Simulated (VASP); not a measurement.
ZnS (2 atoms in the cell), run with VASP.

INCAR
```
ENCUT = 520.000000
SIGMA = 0.020000
EDIFF = 1.00e-07
PREC = Accurate
IBRION = -1
ISIF = 2
ISMEAR = -1
NBANDS = 16
NSW = 0
LASPH = .TRUE.
LCHARG = .FALSE.
LWAVE = .FALSE.
LREAL = .FALSE.
METAGGA = M06L
NELM = 54
```

KPOINTS
```
KPOINTS created by Atomic Simulation Environment
0
Gamma
8 8 8
0 0 0
```

POSCAR
```
Zn S
 1.0000000000000000
     0.0000000000000000    2.6940858314999998    2.6402041149000000
     2.6940858314999998    0.0000000000000000    2.6402041149000000
     2.6940858314999998    2.6940858314999998    0.0000000000000000
 Zn  S
   1   1
Cartesian
  0.0000000000000000  0.0000000000000000  0.0000000000000000
  1.3470429157499999  1.3470429157499999  1.3201020574499998
```

How does the iteration go?

Not converged after 54 steps. The energy change wanders between about 2.9 × 10³ and 2.4 × 10⁵ over the last 15 steps, with no lasting fall. The jump at step 6 comes where the charge density, held fixed for the first 5 steps, starts to be updated.

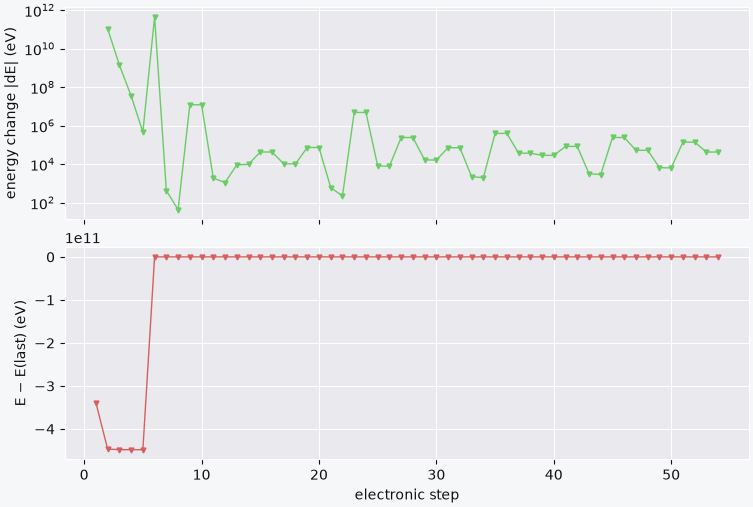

Electronic steps of a calculation: energy change |dE|, free energy less its last value.

The VASP run behind this (2 atoms in its input) lasted 6.7 min of wall time on one MPI rank of Intel Xeon Platinum 8488C. Launch command: `mpirun -np 1 vasp_std`. The host was shared with other jobs.
